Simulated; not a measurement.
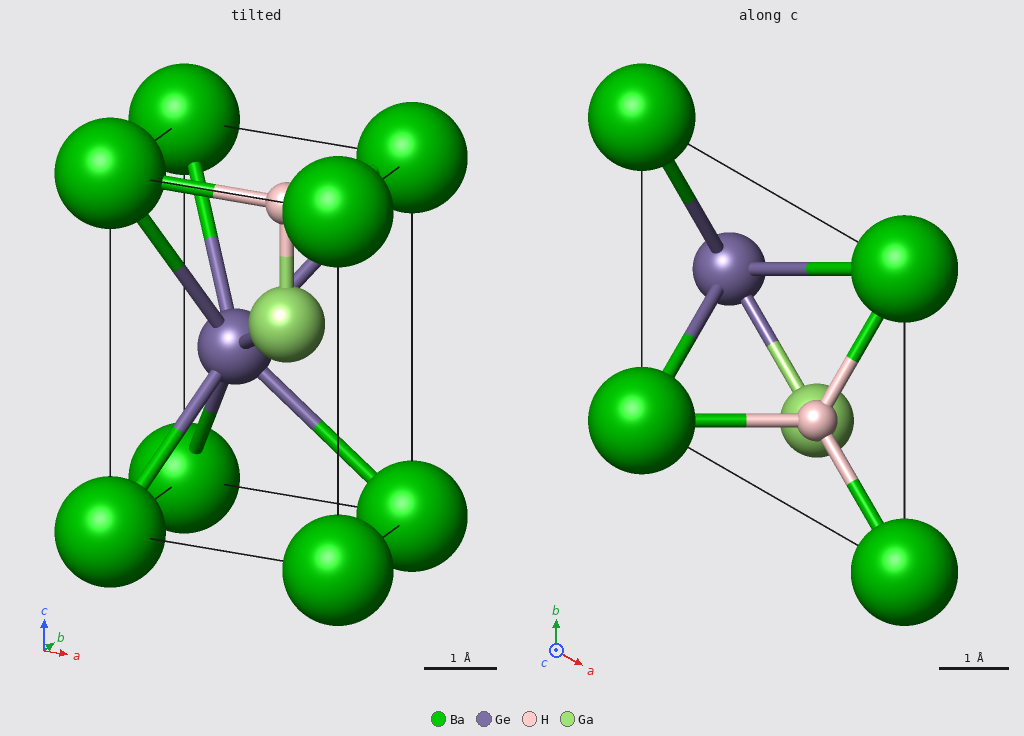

Drawn in the ball-and-stick manner and seen slightly off an axis and along the c axis. Atoms at the boundary of the conventional unit cell (the box) are drawn once for each face, edge or corner they touch. Cell: a = 4.40 Å, b = 4.40 Å, c = 5.10 Å, α = 90.00°, β = 90.00°, γ = 120.00°.

Origin: a generated cell, made by putting these elements into a known structure type (the compound may or may not exist in this form); unrelaxed. An electronic-structure calculation with the program was run on it.

Explain the picture.

Answer. The structure is one of BaGaGeH. Space group P3m1 (No. 156), lattice primitive hexagonal. In the cell are 1 Ba, 1 Ga, 1 Ge, 1 H, which makes 1 formula unit. Ge bonds to six Ba and three Ga (about 3.4 to 3.8 Å to Ba, 2.7 Å to Ga). H is linked to three Ba and one Ga in a distorted tetrahedral arrangement (about 2.6 Å to Ba, 1.7 Å to Ga). The coordination shell of Ga holds three Ge and one H in a distorted tetrahedral arrangement (about 2.7 Å to Ge, 1.7 Å to H). With all bonds counted the structure is a three-dimensional framework. Leaving out the bonds to Ba, what remains is GaGeH layers parallel to (001).

Results below were computed with an electronic-structure code, DFT, PAW plane waves, PBE; the settings were a kinetic-energy cutoff of 420 eV, Brillouin-zone sampling on a 7×7×5 mesh, cold smearing of 0.052 eV, no spin polarisation.

Classify it as metallic or gapped, with the value.

Answer. A semiconductor at this level, with a gap of 0.45 eV on the k-mesh.

What are the atomic charges by Bader's partition?

Answer. Ba +1.22 e; Ga +0.14 e; Ge -0.84 e; H -0.52 e.

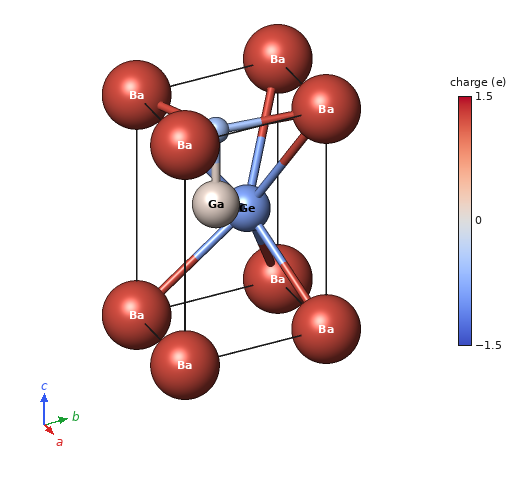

The atoms coloured by those charges. The run's cell of 4 atoms is drawn.

Has the structure come to rest?

Answer. No. The largest force is 1.01 eV/Å, on Ga. The pressure is 0.9 GPa, so the cell would expand. The stress isn't hydrostatic: its largest component is 1.5 GPa in size.

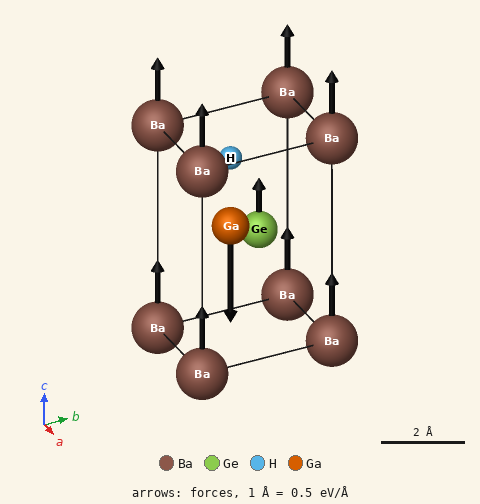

The forces as arrows. The run's cell of 4 atoms is drawn.

Run time: the run behind this (4 atoms in its input) took 40 s of wall time on one thread (processor not recorded). The program was a development build.
